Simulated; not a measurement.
## Run report: TiSi₁₆, geometry relaxation (part 3 of 3)

Continued. System: TiSi₁₆ (defect cell, 17 atoms in the cell). Method: DFT PBE, scalar-relativistic, plane waves, PAW, PAW set soft_1, no spin polarisation; cutoff 420 eV, 2×2×2 k-mesh, Gaussian smearing of 0.02 eV. It belongs to a series of runs on one base structure; here: end point A relaxed.

Geometry of the input (Å; fractional positions):
```
0.0000  5.4300  5.4300
5.4300  0.0000  5.4300
5.4300  5.4300  0.0000
Si 0.0000  0.0000  0.0000
Si 0.1250  0.1250  0.1250
Si -0.0000  0.0000  0.5000
Si 0.1250  0.1250  0.6250
Si -0.0000  0.5000  0.0000
Si 0.1250  0.6250  0.1250
Si -0.0000  0.5000  0.5000
Si 0.1250  0.6250  0.6250
Si 0.5000  -0.0000  0.0000
Si 0.6250  0.1250  0.1250
Si 0.5000  0.0000  0.5000
Si 0.6250  0.1250  0.6250
Si 0.5000  0.5000  0.0000
Si 0.6250  0.6250  0.1250
Si 0.5000  0.5000  0.5000
Si 0.6250  0.6250  0.6250
Ti 0.5575  0.8085  0.8113
```

## Trajectory as extended XYZ, continued
```
17
Lattice="0.0000 5.4300 5.4300 5.4300 0.0000 5.4300 5.4300 5.4300 0.0000" Properties=species:S:1:pos:R:3:forces:R:3 step=9 energy=-12670.19552
Si   -0.0079    0.0052    0.0049    0.0535  -0.0541  -0.0547
Si    1.3635    1.4133    1.4123   -0.1880  -0.0865  -0.0875
Si    2.6648    2.7614    0.0278   -0.0131   0.0161  -0.1268
Si    4.0134    4.0633    1.4113    0.0860   0.1865  -0.0882
Si    2.6649    0.0288    2.7603   -0.0131  -0.1261   0.0178
Si    4.0137    1.4121    4.0627    0.0863  -0.0875   0.1863
Si    5.3970    2.7608    2.7599    0.1247   0.0170   0.0187
Si    6.7626    4.0930    4.0920   -0.0737   0.0704   0.0695
Si   -0.0033    2.7971    2.7958    0.1497   0.1513   0.1510
Si    1.3049    4.1225    4.1218    0.0229  -0.0205  -0.0192
Si    2.6292    5.4305    2.7950   -0.1505  -0.1477   0.1480
Si    4.0440    6.8126    4.1555   -0.0834   0.0854  -0.1364
Si    2.6294    2.7961    5.4300   -0.1493   0.1471  -0.1485
Si    4.0441    4.1566    6.8116   -0.0814  -0.1348   0.0849
Si    5.4129    5.4431    5.4421    0.1608  -0.1582  -0.1577
Si    6.6991    6.8122    6.8112    0.1312   0.0785   0.0800
Ti    9.4629    6.8238    6.8231   -0.0630   0.0631   0.0629
17
Lattice="0.0000 5.4300 5.4300 5.4300 0.0000 5.4300 5.4300 5.4300 0.0000" Properties=species:S:1:pos:R:3:forces:R:3 step=10 energy=-12670.21387
Si    0.0041   -0.0062   -0.0065   -0.0679   0.0654   0.0644
Si    1.3513    1.4009    1.3996   -0.0030  -0.0287  -0.0293
Si    2.6579    2.7686    0.0224    0.0082  -0.0075  -0.0283
Si    4.0259    4.0761    1.3982    0.0296   0.0020  -0.0316
Si    2.6582    0.0239    2.7674    0.0085  -0.0287  -0.0075
Si    4.0264    1.3990    4.0757    0.0303  -0.0317   0.0024
Si    5.4010    2.7674    2.7665    0.0294  -0.0083  -0.0080
Si    6.7478    4.1069    4.1055   -0.0104   0.0085   0.0079
Si    0.0090    2.7987    2.7973   -0.0121   0.0218   0.0197
Si    1.3149    4.1135    4.1133   -0.0014   0.0076   0.0096
Si    2.6279    5.4193    2.7958   -0.0247   0.0126   0.0164
Si    4.0346    6.8225    4.1437   -0.0270   0.0318  -0.0160
Si    2.6283    2.7967    5.4192   -0.0233   0.0171   0.0125
Si    4.0350    4.1452    6.8215   -0.0255  -0.0149   0.0322
Si    5.4052    5.4500    5.4487    0.0387  -0.0362  -0.0352
Si    6.7095    6.8210    6.8203    0.0135   0.0264   0.0284
Ti    9.4583    6.8292    6.8286    0.0369  -0.0373  -0.0377
17
Lattice="0.0000 5.4300 5.4300 5.4300 0.0000 5.4300 5.4300 5.4300 0.0000" Properties=species:S:1:pos:R:3:forces:R:3 step=11 energy=-12670.21506
Si   -0.0033    0.0011    0.0009    0.0041  -0.0070  -0.0076
Si    1.3523    1.4014    1.3999    0.0013   0.0090   0.0071
Si    2.6600    2.7662    0.0188    0.0014  -0.0004   0.0088
Si    4.0252    4.0753    1.3980   -0.0078  -0.0019   0.0023
Si    2.6605    0.0206    2.7649    0.0019   0.0077  -0.0006
Si    4.0258    1.3989    4.0750   -0.0058   0.0021  -0.0019
Si    5.4034    2.7645    2.7636   -0.0056  -0.0022  -0.0019
Si    6.7511    4.1026    4.1008    0.0047  -0.0067  -0.0074
Si    0.0094    2.8022    2.8006    0.0143   0.0001  -0.0038
Si    1.3089    4.1211    4.1214    0.0043   0.0052   0.0086
Si    2.6248    5.4202    2.7982   -0.0043  -0.0120  -0.0093
Si    4.0359    6.8221    4.1417    0.0020   0.0047  -0.0032
Si    2.6255    2.7990    5.4206   -0.0022  -0.0075  -0.0106
Si    4.0366    4.1435    6.8211    0.0042  -0.0023   0.0050
Si    5.4111    5.4437    5.4422   -0.0101   0.0136   0.0152
Si    6.7105    6.8195    6.8191    0.0000  -0.0029  -0.0004
Ti    9.4576    6.8306    6.8304   -0.0024   0.0004  -0.0002
17
Lattice="0.0000 5.4300 5.4300 5.4300 0.0000 5.4300 5.4300 5.4300 0.0000" Properties=species:S:1:pos:R:3:forces:R:3 step=12 energy=-12670.21522
Si   -0.0029    0.0011    0.0011    0.0009  -0.0059  -0.0065
Si    1.3531    1.4019    1.4000    0.0017   0.0109   0.0074
Si    2.6593    2.7667    0.0180   -0.0001   0.0023   0.0030
Si    4.0246    4.0748    1.3971   -0.0089  -0.0027  -0.0002
Si    2.6601    0.0204    2.7650    0.0007   0.0012   0.0021
Si    4.0257    1.3980    4.0747   -0.0052  -0.0004  -0.0024
Si    5.4022    2.7640    2.7631    0.0018  -0.0007  -0.0001
Si    6.7491    4.1031    4.1007   -0.0018  -0.0016  -0.0027
Si    0.0123    2.8027    2.8008    0.0093  -0.0001  -0.0064
Si    1.3106    4.1217    4.1229    0.0060   0.0080   0.0132
Si    2.6249    5.4192    2.7970   -0.0064  -0.0066  -0.0140
Si    4.0356    6.8235    4.1402    0.0004   0.0094  -0.0027
Si    2.6262    2.7976    5.4204   -0.0035  -0.0106  -0.0041
Si    4.0367    4.1425    6.8225    0.0037  -0.0016   0.0097
Si    5.4088    5.4451    5.4433    0.0038   0.0013   0.0038
Si    6.7103    6.8193    6.8194   -0.0006  -0.0016   0.0021
Ti    9.4586    6.8308    6.8310   -0.0017  -0.0013  -0.0021
17
Lattice="0.0000 5.4300 5.4300 5.4300 0.0000 5.4300 5.4300 5.4300 0.0000" Properties=species:S:1:pos:R:3:forces:R:3 step=13 energy=-12670.20946 accepted=F
Si    0.0024    0.0038    0.0094   -0.0538   0.0015   0.0099
Si    1.3682    1.4139    1.4025    0.0158   0.0236  -0.0261
Si    2.6463    2.7752   -0.0006   -0.0057   0.0140  -0.0586
Si    4.0121    4.0667    1.3803   -0.0095  -0.0147  -0.0208
Si    2.6529    0.0145    2.7664   -0.0100  -0.0706   0.0161
Si    4.0218    1.3821    4.0724    0.0314  -0.0063   0.0180
Si    5.3817    2.7541    2.7518    0.0432   0.0262   0.0254
Si    6.7165    4.1068    4.0913   -0.0422   0.0710   0.0919
Si    0.0593    2.8148    2.8071   -0.1208  -0.0312  -0.0365
Si    1.3395    4.1351    4.1531   -0.0170   0.0141  -0.0075
Si    2.6248    5.4064    2.7779    0.0201   0.0466  -0.0076
Si    4.0332    6.8464    4.1174    0.0033  -0.0050   0.0863
Si    2.6357    2.7747    5.4236    0.0047   0.0165   0.0706
Si    4.0430    4.1289    6.8454    0.0048   0.0566  -0.0209
Si    5.3790    5.4607    5.4529    0.0840  -0.1303  -0.1319
Si    6.7036    6.8130    6.8218    0.0497   0.0177   0.0085
Ti    9.4752    6.8352    6.8446    0.0020  -0.0296  -0.0169
17
Lattice="0.0000 5.4300 5.4300 5.4300 0.0000 5.4300 5.4300 5.4300 0.0000" Properties=species:S:1:pos:R:3:forces:R:3 step=14 energy=-12670.21560
Si   -0.0030    0.0010    0.0029   -0.0042  -0.0057  -0.0037
Si    1.3553    1.4049    1.4000   -0.0023   0.0115   0.0010
Si    2.6569    2.7679    0.0138   -0.0006   0.0046  -0.0013
Si    4.0215    4.0721    1.3943   -0.0091   0.0017  -0.0083
Si    2.6591    0.0202    2.7647    0.0014  -0.0084   0.0044
Si    4.0251    1.3958    4.0744   -0.0001  -0.0063   0.0015
Si    5.3993    2.7629    2.7616    0.0102  -0.0003   0.0020
Si    6.7443    4.1046    4.0989   -0.0101   0.0051   0.0024
Si    0.0193    2.8046    2.8016   -0.0001   0.0062  -0.0073
Si    1.3147    4.1239    4.1284    0.0083   0.0059   0.0141
Si    2.6250    5.4162    2.7938   -0.0087  -0.0004  -0.0149
Si    4.0356    6.8264    4.1370   -0.0036   0.0142  -0.0065
Si    2.6278    2.7939    5.4212   -0.0031  -0.0064   0.0102
Si    4.0382    4.1411    6.8259    0.0030  -0.0045   0.0124
Si    5.4053    5.4477    5.4450    0.0193  -0.0158  -0.0085
Si    6.7100    6.8184    6.8205   -0.0012  -0.0004   0.0046
Ti    9.4609    6.8310    6.8333    0.0008  -0.0011  -0.0019
17
Lattice="0.0000 5.4300 5.4300 5.4300 0.0000 5.4300 5.4300 5.4300 0.0000" Properties=species:S:1:pos:R:3:forces:R:3 step=15 energy=-12670.20587 accepted=F
Si   -0.0030   -0.0021    0.0183   -0.0605   0.0481   0.0406
Si    1.3710    1.4305    1.3989    0.0183  -0.0334  -0.0303
Si    2.6348    2.7790   -0.0234   -0.0101  -0.0067  -0.0520
Si    3.9936    4.0525    1.3688    0.0523  -0.0047   0.0093
Si    2.6518    0.0201    2.7611   -0.0179  -0.0548   0.0040
Si    4.0204    1.3769    4.0777    0.0661  -0.0062  -0.0044
Si    5.3716    2.7498    2.7459    0.0235   0.0149   0.0197
Si    6.7033    4.1147    4.0768   -0.0345   0.0659   0.0808
Si    0.0758    2.8233    2.8103   -0.1378  -0.0105  -0.0187
Si    1.3513    4.1398    4.1755   -0.0176  -0.0175  -0.0534
Si    2.6251    5.3924    2.7704    0.0092   0.0827   0.0184
Si    4.0354    6.8522    4.1107    0.0216  -0.0398   0.0879
Si    2.6424    2.7667    5.4355    0.0076   0.0419   0.0936
Si    4.0536    4.1319    6.8548    0.0139   0.0547  -0.0496
Si    5.3794    5.4645    5.4524    0.0560  -0.1053  -0.1179
Si    6.7065    6.8076    6.8285    0.0116  -0.0059  -0.0075
Ti    9.4821    6.8328    6.8550   -0.0017  -0.0236  -0.0209
17
Lattice="0.0000 5.4300 5.4300 5.4300 0.0000 5.4300 5.4300 5.4300 0.0000" Properties=species:S:1:pos:R:3:forces:R:3 step=16 energy=-12670.21588
Si   -0.0033    0.0005    0.0051   -0.0067  -0.0068   0.0000
Si    1.3570    1.4083    1.4003   -0.0044   0.0087  -0.0103
Si    2.6545    2.7690    0.0097   -0.0018   0.0056  -0.0053
Si    4.0181    4.0696    1.3918   -0.0065   0.0046  -0.0142
Si    2.6585    0.0203    2.7643    0.0005  -0.0149   0.0046
Si    4.0248    1.3938    4.0751    0.0079  -0.0072   0.0082
Si    5.3964    2.7609    2.7596    0.0129   0.0021   0.0043
Si    6.7401    4.1054    4.0960   -0.0121   0.0096   0.0090
Si    0.0254    2.8075    2.8025   -0.0132   0.0102  -0.0053
Si    1.3190    4.1259    4.1344    0.0066  -0.0003   0.0058
Si    2.6244    5.4135    2.7908   -0.0069   0.0029  -0.0075
Si    4.0356    6.8296    4.1338   -0.0035   0.0089  -0.0017
Si    2.6294    2.7908    5.4237   -0.0026   0.0050   0.0195
Si    4.0405    4.1407    6.8289    0.0035  -0.0032   0.0044
Si    5.4026    5.4490    5.4445    0.0222  -0.0242  -0.0144
Si    6.7091    6.8164    6.8208    0.0020   0.0004   0.0036
Ti    9.4633    6.8312    6.8360    0.0019  -0.0012  -0.0006
17
Lattice="0.0000 5.4300 5.4300 5.4300 0.0000 5.4300 5.4300 5.4300 0.0000" Properties=species:S:1:pos:R:3:forces:R:3 step=17 energy=-12670.21604
Si   -0.0033   -0.0017    0.0068   -0.0115  -0.0005   0.0089
Si    1.3575    1.4119    1.3988    0.0003   0.0048  -0.0167
Si    2.6516    2.7704    0.0045   -0.0025   0.0022  -0.0063
Si    4.0141    4.0671    1.3884   -0.0011  -0.0001  -0.0111
Si    2.6583    0.0219    2.7636   -0.0010  -0.0161   0.0024
Si    4.0253    1.3923    4.0775    0.0172  -0.0022   0.0053
Si    5.3935    2.7600    2.7582    0.0095   0.0017   0.0051
Si    6.7363    4.1074    4.0926   -0.0090   0.0107   0.0107
Si    0.0297    2.8101    2.8031   -0.0219   0.0096  -0.0052
Si    1.3232    4.1259    4.1394    0.0014  -0.0054  -0.0038
Si    2.6239    5.4103    2.7885   -0.0027   0.0050  -0.0024
Si    4.0356    6.8314    4.1312   -0.0053   0.0051   0.0037
Si    2.6310    2.7889    5.4277    0.0007   0.0136   0.0269
Si    4.0429    4.1410    6.8316    0.0018   0.0000  -0.0032
Si    5.4013    5.4502    5.4446    0.0186  -0.0269  -0.0176
Si    6.7088    6.8148    6.8223    0.0022   0.0017   0.0036
Ti    9.4654    6.8305    6.8385    0.0034  -0.0032  -0.0005
17
Lattice="0.0000 5.4300 5.4300 5.4300 0.0000 5.4300 5.4300 5.4300 0.0000" Properties=species:S:1:pos:R:3:forces:R:3 step=18 energy=-12670.21629
Si   -0.0039   -0.0054    0.0097   -0.0083   0.0077   0.0140
Si    1.3578    1.4163    1.3959    0.0015  -0.0032  -0.0116
Si    2.6483    2.7719   -0.0018   -0.0004  -0.0039  -0.0038
Si    4.0096    4.0628    1.3852    0.0018   0.0007  -0.0038
Si    2.6598    0.0257    2.7625    0.0003  -0.0064  -0.0022
Si    4.0280    1.3927    4.0814    0.0125  -0.0017   0.0026
Si    5.3922    2.7600    2.7573    0.0012  -0.0017   0.0019
Si    6.7345    4.1109    4.0881   -0.0018   0.0090   0.0076
Si    0.0314    2.8126    2.8030   -0.0164   0.0062  -0.0041
Si    1.3260    4.1243    4.1440   -0.0064  -0.0076  -0.0094
Si    2.6227    5.4057    2.7863    0.0012   0.0050   0.0030
Si    4.0346    6.8324    4.1289   -0.0036  -0.0041   0.0057
Si    2.6322    2.7883    5.4341    0.0052   0.0174   0.0223
Si    4.0457    4.1426    6.8337   -0.0005   0.0024  -0.0100
Si    5.4014    5.4504    5.4434    0.0049  -0.0146  -0.0120
Si    6.7081    6.8127    6.8242    0.0024  -0.0011   0.0010
Ti    9.4667    6.8286    6.8413    0.0063  -0.0040  -0.0012
17
Lattice="0.0000 5.4300 5.4300 5.4300 0.0000 5.4300 5.4300 5.4300 0.0000" Properties=species:S:1:pos:R:3:forces:R:3 step=19 energy=-12670.21648
Si   -0.0045   -0.0082    0.0137   -0.0001   0.0109   0.0061
Si    1.3577    1.4193    1.3936    0.0037  -0.0091   0.0027
Si    2.6465    2.7717   -0.0063   -0.0001  -0.0011  -0.0016
Si    4.0058    4.0593    1.3838    0.0063  -0.0007   0.0098
Si    2.6631    0.0303    2.7610   -0.0007   0.0041   0.0007
Si    4.0306    1.3944    4.0865   -0.0010  -0.0012  -0.0094
Si    5.3920    2.7596    2.7572   -0.0042   0.0002  -0.0002
Si    6.7364    4.1137    4.0833    0.0034  -0.0022  -0.0040
Si    0.0296    2.8144    2.8018    0.0005   0.0024  -0.0028
Si    1.3250    4.1217    4.1466   -0.0073  -0.0080  -0.0038
Si    2.6205    5.4019    2.7857    0.0023   0.0038   0.0044
Si    4.0333    6.8312    4.1273   -0.0007  -0.0113   0.0050
Si    2.6327    2.7910    5.4413    0.0067   0.0080   0.0007
Si    4.0486    4.1456    6.8330   -0.0012   0.0050  -0.0053
Si    5.4037    5.4494    5.4400   -0.0052   0.0053  -0.0002
Si    6.7076    6.8103    6.8253   -0.0042  -0.0041   0.0013
Ti    9.4666    6.8268    6.8434    0.0017  -0.0021  -0.0033
17
Lattice="0.0000 5.4300 5.4300 5.4300 0.0000 5.4300 5.4300 5.4300 0.0000" Properties=species:S:1:pos:R:3:forces:R:3 step=20 energy=-12670.21656
Si   -0.0044   -0.0056    0.0128    0.0079   0.0007  -0.0030
Si    1.3578    1.4169    1.3951   -0.0043  -0.0007  -0.0027
Si    2.6493    2.7713   -0.0026    0.0007  -0.0044   0.0072
Si    4.0086    4.0624    1.3872    0.0000   0.0038   0.0028
Si    2.6628    0.0282    2.7616    0.0014   0.0070  -0.0065
Si    4.0289    1.3946    4.0845    0.0018   0.0035   0.0078
Si    5.3931    2.7593    2.7580   -0.0072  -0.0018  -0.0037
Si    6.7391    4.1103    4.0843    0.0059  -0.0029  -0.0013
Si    0.0262    2.8137    2.8007    0.0052   0.0035  -0.0031
Si    1.3215    4.1210    4.1441   -0.0001  -0.0069   0.0010
Si    2.6197    5.4049    2.7880   -0.0053  -0.0032   0.0035
Si    4.0336    6.8291    4.1292    0.0021  -0.0078  -0.0033
Si    2.6322    2.7935    5.4399    0.0000   0.0021  -0.0050
Si    4.0480    4.1470    6.8305    0.0070   0.0018  -0.0059
Si    5.4067    5.4475    5.4378   -0.0151   0.0128   0.0142
Si    6.7071    6.8109    6.8242    0.0029  -0.0084  -0.0039
Ti    9.4650    6.8275    6.8418   -0.0028   0.0010   0.0019
17
Lattice="0.0000 5.4300 5.4300 5.4300 0.0000 5.4300 5.4300 5.4300 0.0000" Properties=species:S:1:pos:R:3:forces:R:3 step=21 energy=-12670.21666
Si   -0.0037   -0.0056    0.0125    0.0072   0.0036  -0.0033
Si    1.3573    1.4164    1.3942    0.0013  -0.0012  -0.0005
Si    2.6509    2.7714   -0.0011   -0.0036   0.0000   0.0001
Si    4.0095    4.0638    1.3891   -0.0020  -0.0011   0.0011
Si    2.6638    0.0297    2.7611   -0.0021  -0.0001  -0.0008
Si    4.0298    1.3954    4.0852   -0.0008  -0.0001   0.0018
Si    5.3942    2.7598    2.7585    0.0002   0.0010   0.0017
Si    6.7410    4.1109    4.0848    0.0021   0.0020   0.0006
Si    0.0247    2.8135    2.7988    0.0037   0.0030  -0.0052
Si    1.3197    4.1179    4.1440   -0.0007  -0.0051   0.0023
Si    2.6176    5.4042    2.7893   -0.0046   0.0002   0.0010
Si    4.0326    6.8278    4.1282   -0.0011  -0.0030   0.0006
Si    2.6324    2.7941    5.4405    0.0009  -0.0001  -0.0043
Si    4.0483    4.1481    6.8291    0.0033   0.0030   0.0000
Si    5.4062    5.4487    5.4375   -0.0011  -0.0013   0.0010
Si    6.7070    6.8099    6.8242   -0.0008  -0.0049   0.0007
Ti    9.4638    6.8264    6.8416   -0.0019   0.0040   0.0031
17
Lattice="0.0000 5.4300 5.4300 5.4300 0.0000 5.4300 5.4300 5.4300 0.0000" Properties=species:S:1:pos:R:3:forces:R:3 step=22 energy=-12670.21672
Si   -0.0021   -0.0049    0.0129    0.0011   0.0054  -0.0008
Si    1.3581    1.4161    1.3934   -0.0003  -0.0003   0.0003
Si    2.6516    2.7720   -0.0006    0.0015   0.0006  -0.0013
Si    4.0097    4.0650    1.3910   -0.0011  -0.0001   0.0021
Si    2.6654    0.0312    2.7602    0.0010  -0.0007   0.0017
Si    4.0309    1.3960    4.0862   -0.0013  -0.0018  -0.0019
Si    5.3951    2.7606    2.7595    0.0014  -0.0008  -0.0008
Si    6.7434    4.1123    4.0843   -0.0037   0.0014   0.0011
Si    0.0237    2.8138    2.7958    0.0003   0.0010  -0.0053
Si    1.3175    4.1138    4.1449   -0.0016  -0.0017   0.0033
Si    2.6143    5.4031    2.7909   -0.0007   0.0046  -0.0028
Si    4.0311    6.8265    4.1271   -0.0031  -0.0011   0.0008
Si    2.6327    2.7942    5.4419    0.0018  -0.0032  -0.0013
Si    4.0493    4.1500    6.8272    0.0006  -0.0002   0.0029
Si    5.4061    5.4493    5.4357    0.0055  -0.0031  -0.0040
Si    6.7058    6.8081    6.8247    0.0002  -0.0013   0.0042
Ti    9.4625    6.8254    6.8422   -0.0016   0.0014   0.0018
17
Lattice="0.0000 5.4300 5.4300 5.4300 0.0000 5.4300 5.4300 5.4300 0.0000" Properties=species:S:1:pos:R:3:forces:R:3 step=23 energy=-12670.21675
Si   -0.0006   -0.0027    0.0135   -0.0019   0.0026  -0.0007
Si    1.3591    1.4164    1.3928    0.0010  -0.0006   0.0021
Si    2.6538    2.7730    0.0003   -0.0010   0.0015  -0.0026
Si    4.0099    4.0678    1.3937   -0.0006  -0.0028  -0.0004
Si    2.6665    0.0317    2.7593   -0.0001  -0.0012   0.0019
Si    4.0311    1.3959    4.0865   -0.0016  -0.0024  -0.0028
Si    5.3953    2.7604    2.7595    0.0022   0.0017   0.0024
Si    6.7452    4.1118    4.0833   -0.0006   0.0009   0.0003
Si    0.0225    2.8145    2.7927   -0.0009   0.0007  -0.0024
Si    1.3147    4.1100    4.1466   -0.0007   0.0005   0.0021
Si    2.6106    5.4030    2.7934    0.0010   0.0028  -0.0018
Si    4.0302    6.8250    4.1263   -0.0007   0.0007   0.0031
Si    2.6330    2.7939    5.4429    0.0014  -0.0019  -0.0006
Si    4.0505    4.1517    6.8248    0.0002   0.0018   0.0025
Si    5.4075    5.4492    5.4333    0.0028  -0.0030  -0.0033
Si    6.7049    6.8060    6.8252   -0.0019  -0.0010   0.0008
Ti    9.4608    6.8248    6.8431    0.0012  -0.0002  -0.0005
```

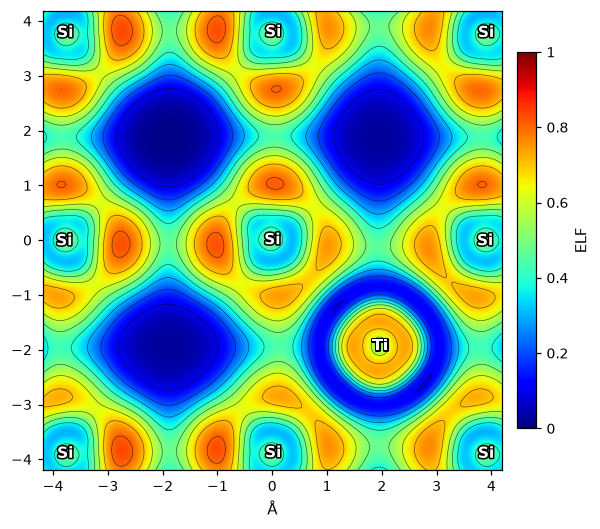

*Electron localisation function on the (011) plane of the calculation cell.*

The section cuts through Si and Ti sites. Ti–Si (2.71 Å): the ELF is about 0.40 at the midpoint. Ti–Si (2.76 Å): the ELF is about 0.35 at the midpoint. The strong features right at Ti lie inside the PAW spheres (semicore, d or f shells) and say nothing about bonding. The plotted fields are those of the smooth pseudo-waves, so they aren't physical inside the PAW spheres.

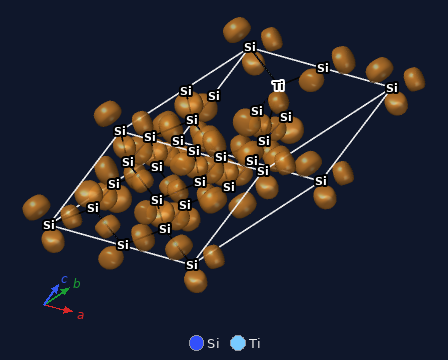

*Isosurface of the ELF at 0.8 (orange), seen at an oblique angle. Only the valence region is drawn (cores and ρ < 0.01 e/Å³ removed). Sticks mark near contacts. The outline is the calculation cell.*

Profiles from the grid: Si–Si (2.27 Å): the ELF peaks at about 0.95 between the atoms, as expected for localised, shared-pair bonding. Ti–Si (2.42 Å): the ELF is about 0.35 at the midpoint.

## Key numbers

- outcome: converged
- electrons treated: 76
- free energy: −12670.2167 eV
- Fermi energy: 7.576 eV
- final volume: 320.21 Å³
- largest force (length of the vector) at the end: 0.005 eV/Å
- wall time: 2 min
- peak memory: 0.63 GiB

## Remarks

The k-point mesh may be coarse for a cell of this size, so the results may not be converged.

Hardware used: one thread of Intel Xeon Platinum 8488C (Sapphire Rapids). The host was shared, and the program was a development build.
